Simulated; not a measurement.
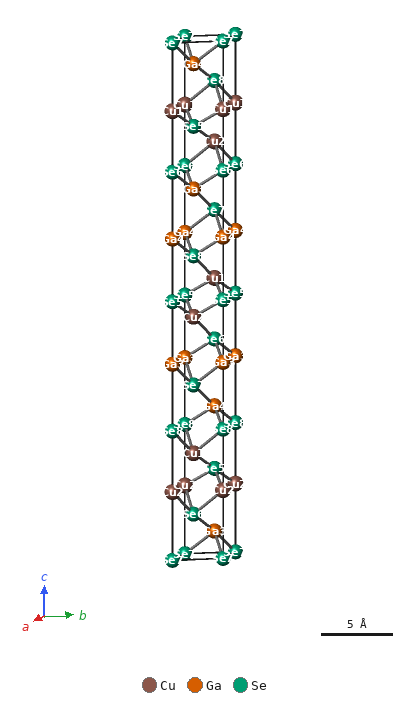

Figure 1. The structure as given in the input (ball-and-stick view of the cell 3 times as large as that of the calculation, set on its symmetry axes, seen slightly off an axis; atoms are numbered from 1 in the order of the input). An atom can appear more than once, as a periodic image.

Band-structure calculation of GaCuSe$_{2}$

GaCuSe$_{2}$ (R-3m, 8 atoms in the cell), computed with DFT, PBE, plane waves, PAW, no spin polarisation.

The structure was built on a prototype by a generator; it need not be a known phase. The geometry comes from this level: r2SCAN. Figures and captions count atoms from 1; the log counts them from 0 in places.

Input file
```yaml
crystal:
  lattice:
    - [1.8639176984, 1.0761333849, 12.3105191806]
    - [-1.8639176984, 1.0761333849, 12.3105191806]
    - [0.0, -2.1522667698, 12.3105191806]
  atoms:
    - { symbol: Cu, position: [0.8681060812, 0.8681060812, 0.8681060812] }
    - { symbol: Cu, position: [0.1318939188, 0.1318939188, 0.1318939188] }
    - { symbol: Ga, position: [0.3789437896, 0.3789437896, 0.3789437896] }
    - { symbol: Ga, position: [0.6210562104, 0.6210562104, 0.6210562104] }
    - { symbol: Se, position: [0.5, 0.5, 0.5] }
    - { symbol: Se, position: [0.7502621403, 0.7502621403, 0.7502621403] }
    - { symbol: Se, position: [1.0, 0.0, 0.0] }
    - { symbol: Se, position: [0.2497378597, 0.2497378597, 0.2497378597] }
kpoints:
  mp_grid: { grid: [8, 8, 8] }
  band_path:
    path:
      - [[0.0, 0.0, 0.0], [0.5, 0.5, 0.5], [0.8282389899855, 0.1717610100145, 0.5]]
      - [[0.5, -0.1717610100145, 0.1717610100145], [0.5, 9.181346064282e-16, 5.40734235318e-16], [0.0, 0.0, 0.0], [0.3358805050072, -0.3358805050072, 4.078570772004e-17]]
      - [[0.6641194949928, 3.708980278478e-16, 0.3358805050072], [0.5, -4.419469796788e-16, 0.5], [0.0, 0.0, 0.0]]
    npoints: 10
hamiltonian:
  xc: pbe
scf:
  occupations: { method: fermi_dirac, width: 0.02 }
  n_extra_bands: 6
output:
  forces: true
  stress: true
  eigenvalues: true
```

Command:
```bash
dft run input.yaml --threads 2 --pin off --max-ram 29491MiB --backend cpu --events-out ev --progress --plain --runs-dir out
```

Log
```
basis.fft_grid_basis auto: the FFT boxes are laid along the combinations [[1, 0, -1], [0, 1, -1], [0, 0, 1]] of the cell's own vectors, 3.728, 3.728 and 12.497 Å long. The dense box has 25×25×90 points. Along the cell's own vectors, as sized, it would have 90×90×90, 12.96 times as many. Of the 12 symmetry operations that the crystal satisfies within crystal.symmetry.tolerance (time reversal apart; of a slab, those that keep its plane) the dense box along the cell's own vectors carries 12, and the one as laid loses 8 of those. basis.fft_grid_basis: typed keeps the cell's own vectors: state it where this run's energies or levels are differenced outside the engine with another run's, or held beside a run that keeps those vectors.
scf.n_extra_bands = 6 over 64 filled bands (N_el = 128.0): the run solves 70 bands
Engine: dft, x86_64-unknown-linux-gnu
Pseudopotentials: kind: paw
Pseudopotential: Cu, paw, valence charge 19, recommended cutoff 420 eV (normal), Cu.paw
Pseudopotential: Ga, paw, valence charge 13, recommended cutoff 420 eV (normal), Ga.paw
Pseudopotential: Se, paw, valence charge 16, recommended cutoff 420 eV (normal), Se.paw
Functional definition: PBE
  parameter kappa = 0.804
  parameter beta = 0.06672455060314922
  exchange = pbe_x(kappa = kappa, mu = beta*pi^2/3)
  correlation = pbe_c(beta = beta)
Crystal: 8 atoms, lattice volume = 148.156 Å³
Basis set: ecut = 420 eV, 2897 PW (Γ), FFT grids on a1−a3, a2−a3, a3, exchange–correlation on 50×50×180 points (8 copies of the dense FFT grid, shifted against one another)
Bands: 70, of which v1, the nominal top of the filled ones, is band 64 counted from 1 (63 counted from 0)
Symmetry: 12 space group operations
Space group: R-3m (ITA 166), of the structure as read, at distance tolerance 5.3e-5 Å
k-points: 65 of 512
Non-local potential: Cu, projectors of the file, l = 0: 3, l = 1: 2, l = 2: 3, l = 3: 1
Non-local potential: Ga, projectors of the file, l = 0: 2, l = 1: 2, l = 2: 3, l = 3: 1
Non-local potential: Se, projectors of the file, l = 0: 2, l = 1: 2, l = 2: 3, l = 3: 1
PAW form: soft (Blöchl's): semilocal exchange-correlation on the pseudo side does not see the compensation charge
PAW one-centre angular grid: Cu, 590 points (default); XC on 64 Gauss nodes
PAW one-centre angular grid: Ga, 590 points (default); XC on 64 Gauss nodes
PAW one-centre angular grid: Se, 590 points (default); XC on 64 Gauss nodes
Initial density: superposition of atomic densities (neutral atoms: chi_scale 0, normalization atom), corrected by the library's trained network
Initial wavefunctions: pseudopotential atomic-orbital guess
Functional: x = pbe(κ = 0.804, μ = 0.2195149727645171), c = pbe(β = 0.06672455060314922)
SCF iter   1: F=—  HF=-42694.494995 eV  |F-HF|=—  |Δ(HF+E_count)|=         —  Δρ=5.45e-3  dr2=1.82e-1  ethr=1.77e-3  ⟨swp⟩=5.4  Hψ=15427  notcnv=0
preconditioner: auto → Kerker (q_TF=auto, 2.663 Å⁻¹)  [metal: Δε(μ)=0.002 eV  Ē_g=10.332 eV  σ=0.020 eV  W_gap=0.02  n_scr=52 (ndim 8)  ℏωp=25.9 eV  f_vac=0.008  D(μ)=3.28/eV (n_scr^D=18)]
SCF iter   2: F=—  HF=-42694.488623 eV  |F-HF|=—  |Δ(HF+E_count)|=   6.37e-3  Δρ=1.87e-3  dr2=8.43e-2  ethr=1.42e-4  ⟨swp⟩=2.0  Hψ=5780  notcnv=0  defer=35
SCF iter   3: F=—  HF=-42694.483894 eV  |F-HF|=—  |Δ(HF+E_count)|=   4.73e-3  Δρ=2.04e-3  dr2=4.72e-2  ethr=6.59e-5  ⟨swp⟩=2.0  Hψ=4761  notcnv=0  defer=76
SCF iter   4: F=—  HF=-42694.480445 eV  |F-HF|=—  |Δ(HF+E_count)|=   3.45e-3  Δρ=1.04e-3  dr2=5.17e-3  ethr=3.69e-5  ⟨swp⟩=2.0  Hψ=5044  notcnv=0  defer=89
SCF iter   5: F=—  HF=-42694.479911 eV  |F-HF|=—  |Δ(HF+E_count)|=   5.34e-4  Δρ=3.65e-4  dr2=7.54e-4  ethr=4.04e-6  ⟨swp⟩=2.0  Hψ=5233  notcnv=0  defer=89
SCF iter   6: F=—  HF=-42694.479888 eV  |F-HF|=—  |Δ(HF+E_count)|=   2.33e-5  Δρ=1.63e-4  dr2=1.74e-4  ethr=5.89e-7  ⟨swp⟩=2.2  Hψ=7504  notcnv=0  defer=89
SCF iter   7: F=—  HF=-42694.479887 eV  |F-HF|=—  |Δ(HF+E_count)|=   7.50e-7  Δρ=1.01e-4  dr2=2.38e-5  ethr=1.36e-7  ⟨swp⟩=2.0  Hψ=6772  notcnv=0  defer=89
SCF iter   8: F=—  HF=-42694.479865 eV  |F-HF|=—  |Δ(HF+E_count)|=   2.23e-5  Δρ=4.28e-5  dr2=5.60e-6  ethr=1.86e-8  ⟨swp⟩=2.0  Hψ=6590  notcnv=0  defer=88
SCF iter   9: F=—  HF=-42694.479865 eV  |F-HF|=—  |Δ(HF+E_count)|=   3.91e-8  Δρ=1.99e-5  dr2=2.04e-6  ethr=4.38e-9  ⟨swp⟩=2.0  Hψ=7278  notcnv=0  defer=88
SCF iter  10: F=—  HF=-42694.479865 eV  |F-HF|=—  |Δ(HF+E_count)|=   4.99e-8  Δρ=9.23e-6  dr2=4.44e-7  ethr=1.60e-9  ⟨swp⟩=2.1  Hψ=6168  notcnv=0  defer=88
SCF iter  11: F=—  HF=-42694.479865 eV  |F-HF|=—  |Δ(HF+E_count)|=   3.87e-8  Δρ=1.09e-5  dr2=2.65e-7  ethr=3.47e-10  ⟨swp⟩=2.8  Hψ=8126  notcnv=0  defer=88
SCF iter  12: F=-42694.479865 eV  HF=-42694.479865 eV  |F-HF|=9.90e-9  |Δ(HF+E_count)|=   3.56e-8  Δρ=2.79e-6  dr2=2.30e-8  ethr=7.81e-11  ⟨swp⟩=6.4  Hψ=18802  notcnv=0
SCF 1 converged in 12 iterations: F = -42694.479865 eV  dr2 = 2.30e-8
  greatest PAW one-centre occupation: 1.000 electrons in one spin orbital (limit 2), on the Cu atom at site 1 (counted from 0), in its partial waves of l = 0
```

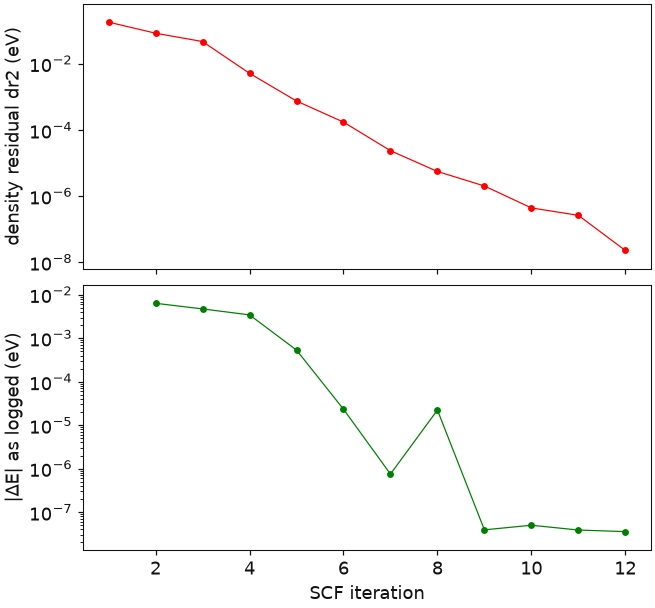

Figure 2. Convergence of the self-consistent field: density residual dr2 and size of the energy change against the SCF iteration. The residual falls at every step.

```
NSCF: frozen V_eff on 73 k-points
SCF converged after 12 iterations
Free energy (F): -42694.479865 eV
Harris-Foulkes:  -42694.479865 eV  (|F-HF|=9.90e-9)
Internal energy: -42694.475586 eV  (E = F + TS)
E sigma→0 (E₀):  -42694.477725 eV
Entropy (-TS):   -0.004279 eV (-0.535 meV/atom)
Fermi energy:    11.056386 eV
--- Per-component energies (eV) ---
  E_band       = -2319.863508
  E_kinetic    = 1305.473202
  E_local      = -23416.567595  (includes V_loc(G=0)·N_el)
  E_nonlocal   = -730.629167
  E_hartree    = 11072.467990
  E_xc         = -731.301704
  E_vxc        = -736.285722  (∫ρ·V_xc dr)
  E_paw        = -14968.547278  (= ΣΔE_a)
  E_vpaw       = -886.794857  (= ΣTr[D̂ρ^β])
  E_aug_tail   = -0.001963  (compensation charges beyond the density's cutoff)
  E_ewald      = -15225.369071
  E_smearing   = -0.004279  (= −TS)
  E_closure    = 0.000000  (closes the sum)
  Σ components = -42694.479865   (vs F -42694.479865, Δ=0.00e0)
--- Forces (eV/Å), atoms counted from 1 ---
  atom   1  Cu     0.00000000    -0.00000000     0.12765503
  atom   2  Cu    -0.00000000     0.00000000    -0.12765503
  atom   3  Ga    -0.00000000     0.00000000    -0.11031154
  atom   4  Ga     0.00000000    -0.00000000     0.11031154
  atom   5  Se     0.00000000     0.00000000     0.00000000
  atom   6  Se     0.00000000    -0.00000000     0.26114386
  atom   7  Se     0.00000000     0.00000000    -0.00000000
  atom   8  Se    -0.00000000     0.00000000    -0.26114386
  max |Σ_I F_I| component: 1.11e-16 eV/Å
--- Stress (GPa, compression-positive) ---
        2.349255      -0.000000       0.000000
       -0.000000       2.349255       0.000000
        0.000000       0.000000       2.144556
  P = ⅓ Tr σ = 2.2810 GPa (22.810 kbar)
--- Band table (eV; the first three rows and the last of 65) ---
  k-point 0: bands = ["-100.9063", "-100.9061", "-58.3066", "-58.3066", "-58.3063", "-58.3063", "-58.3032", "-58.3018", "-36.8098", "-36.8098", "-36.8079", "-36.8079", "-36.8072", "-36.7790", "-36.7790", "-36.7790", "-36.7790", "-36.7716", "-36.7716", "-36.7716", "-36.7716", "-36.7682", "-36.7682", "-36.7092", "-36.7092", "-36.6635", "-36.6635", "-36.6453", "-4.1006", "-4.1006", "-4.0898", "-4.0898", "-4.0720", "-4.0699", "-4.0436", "-4.0436", "-4.0351", "-4.0351", "-3.7964", "-3.1645", "-2.9694", "-2.2268", "3.5473", "5.8928", "6.0918", "7.4082", "7.4082", "8.4634", "8.4634", "8.6860", "8.6860", "8.8078", "9.0126", "9.0126", "9.0256", "9.7657", "9.7657", "9.9363", "9.9363", "10.1242", "10.1242", "10.1635", "10.9175", "11.7360", "11.7360", "13.1947", "13.4368", "14.3998", "14.7731", "14.7731"]
  k-point 1: bands = ["-100.9063", "-100.9061", "-58.3067", "-58.3067", "-58.3064", "-58.3063", "-58.3032", "-58.3018", "-36.8098", "-36.8097", "-36.8079", "-36.8079", "-36.8071", "-36.7790", "-36.7790", "-36.7789", "-36.7789", "-36.7716", "-36.7716", "-36.7716", "-36.7716", "-36.7681", "-36.7681", "-36.7092", "-36.7091", "-36.6635", "-36.6635", "-36.6453", "-4.1481", "-4.1266", "-4.0968", "-4.0865", "-4.0629", "-4.0621", "-4.0468", "-4.0416", "-4.0403", "-4.0332", "-3.6403", "-3.0054", "-2.8230", "-2.1050", "3.7180", "5.6944", "6.1861", "7.2936", "7.4014", "8.1375", "8.3022", "8.4176", "8.5325", "8.6362", "8.7550", "8.9252", "8.9790", "9.0221", "9.0566", "9.3417", "9.5953", "9.8250", "10.1636", "10.3693", "10.8784", "11.5756", "12.2024", "12.8733", "14.3084", "14.7310", "15.0496", "15.2060"]
  k-point 2: bands = ["-100.9062", "-100.9062", "-58.3069", "-58.3067", "-58.3066", "-58.3063", "-58.3030", "-58.3019", "-36.8098", "-36.8095", "-36.8080", "-36.8078", "-36.8070", "-36.7790", "-36.7790", "-36.7786", "-36.7786", "-36.7717", "-36.7717", "-36.7716", "-36.7716", "-36.7680", "-36.7680", "-36.7092", "-36.7088", "-36.6636", "-36.6635", "-36.6451", "-4.2441", "-4.1874", "-4.0917", "-4.0803", "-4.0625", "-4.0526", "-4.0486", "-4.0373", "-4.0328", "-4.0266", "-3.1955", "-2.5935", "-2.4638", "-1.8141", "4.1026", "5.0820", "6.0528", "6.3120", "6.8633", "7.3676", "7.4844", "8.0655", "8.2921", "8.3246", "8.5232", "8.6165", "8.8706", "8.9413", "9.0661", "9.0991", "9.3280", "9.5554", "9.8193", "9.9358", "10.6353", "11.3115", "11.3498", "12.5856", "13.8145", "14.7431", "15.5027", "15.6895"]
  k-point 64: bands = ["-100.9063", "-100.9062", "-58.3066", "-58.3066", "-58.3063", "-58.3063", "-58.3032", "-58.3018", "-36.8098", "-36.8098", "-36.8079", "-36.8079", "-36.8072", "-36.7790", "-36.7790", "-36.7790", "-36.7790", "-36.7716", "-36.7716", "-36.7716", "-36.7716", "-36.7682", "-36.7682", "-36.7092", "-36.7092", "-36.6635", "-36.6635", "-36.6453", "-4.1006", "-4.1006", "-4.0898", "-4.0898", "-4.0722", "-4.0698", "-4.0436", "-4.0436", "-4.0351", "-4.0351", "-3.7467", "-3.3970", "-2.5732", "-2.4509", "3.8215", "4.8349", "7.4080", "7.4080", "7.4849", "8.3667", "8.4651", "8.4651", "8.6856", "8.6856", "8.9345", "9.0131", "9.0131", "9.4692", "9.7808", "9.7808", "9.8842", "9.8842", "10.1643", "10.1643", "11.7266", "11.7266", "12.0164", "12.6224", "13.5962", "14.3239", "14.8708", "14.8708"]
```

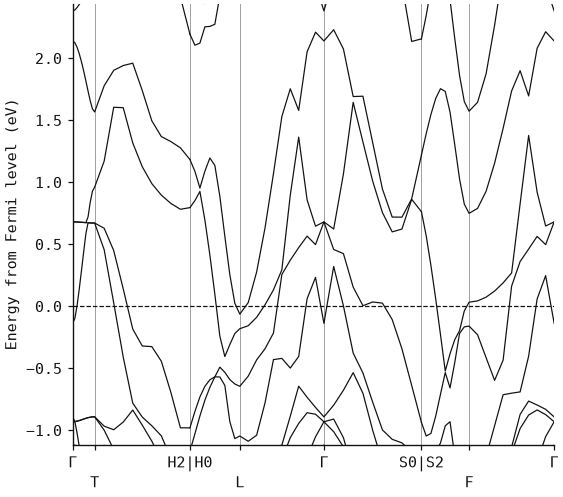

Figure 3. Band structure along Γ–T–H2|H0–L–Γ–S0|S2–F–Γ, with energies from the Fermi level. Bands cross the Fermi level: a metal at this level of theory.

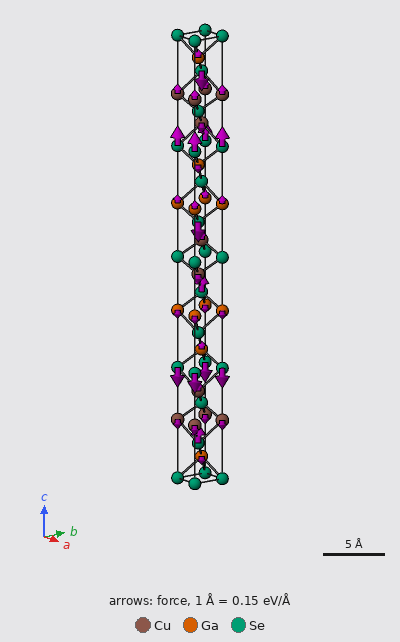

Figure 4. Forces on the atoms as pink arrows (ball-and-stick view of the cell 3 times as large as that of the calculation, set on its symmetry axes, seen slightly off an axis). The largest act on Se6, Se8 (0.26 eV/Å); Cu1, Cu2 (0.13 eV/Å); Ga3, Ga4 (0.11 eV/Å). Atoms are counted from 1 in the order of the input and aren't labelled in the picture. The geometry is not a stationary point of this energy.

Summary

| quantity | value |
| --- | --- |
| outcome | converged |
| space group (tolerance 0.01 Å) | R-3m (166) |
| electrons treated | 128 |
| free energy | −42694.4799 eV |
| Fermi energy | 11.056 eV |
| band gap | none (metallic) |
| pressure | 2.28 GPa |
| largest force (length of the vector) | 0.261 eV/Å |
| hardware | 2 threads of AMD EPYC (Zen 3), 1656 GiB of memory available, shared host |
| wall time | 26 s (CPU time 51 s) |
| peak memory | 0.9 GiB |
